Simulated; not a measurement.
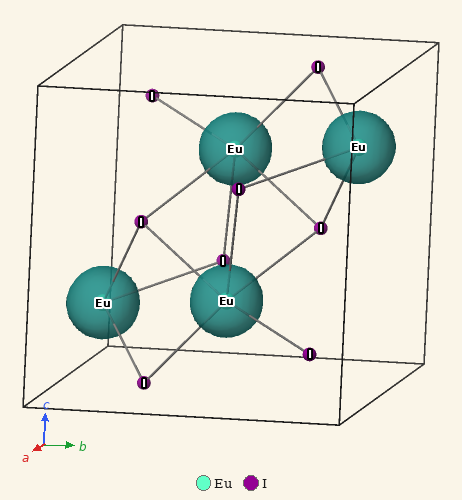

EuI$_{2}$. Isosurface of the spin density (up minus down) at +0.2 e/Å³ (teal), seen slightly off an axis. Sticks mark near contacts.

Space group P2₁/c; a generated structure, not necessarily the stable one; built by placing these elements on a known structure type; no Hubbard U on the f states and no spin–orbit coupling; spin-polarised.

Level of theory: DFT PBE, scalar-relativistic, plane waves, PAW.

The density is the valence pseudo-density of a PAW calculation; it isn't the true density close to the nuclei.

```
Eu I
1.0
     7.87028    0.00000   -0.03553
     0.00000    8.22394    0.00000
    -1.33946    0.00000    7.94984
Eu I
4 8
Direct
  0.28577 0.05258 0.19257
  0.71423 0.55258 0.30743
  0.71423 0.94742 0.80743
  0.28577 0.44742 0.69257
  0.08514 0.37399 0.30302
  0.91486 0.87399 0.19698
  0.91486 0.62601 0.69698
  0.08514 0.12601 0.80302
  0.43136 0.76596 0.49139
  0.56864 0.26596 0.00861
  0.56864 0.23404 0.50861
  0.43136 0.73404 0.99139
```

Where is the spin, and how is it ordered?

Answer. The largest spin moments sit on Eu: +6.9 μB (×4) in one cell of 12 atoms: parallel moments (a ferromagnetic arrangement) in this solution. The cell of the calculation (12 atoms) carries 28.0 μB of net spin moment.

Time and hardware: the PBE cell relaxation behind this (12 atoms in its input) needed 4.4 min (wall time) on 8 threads of Intel Xeon 6975P-C (Granite Rapids), with a peak memory of 4.7 GiB. Launch command: `dft run input.yaml --threads 8 --pin off --max-ram 14336MiB --backend cpu --events-out ev --progress --plain --runs-dir out`. The host was shared, and the program was a development build.
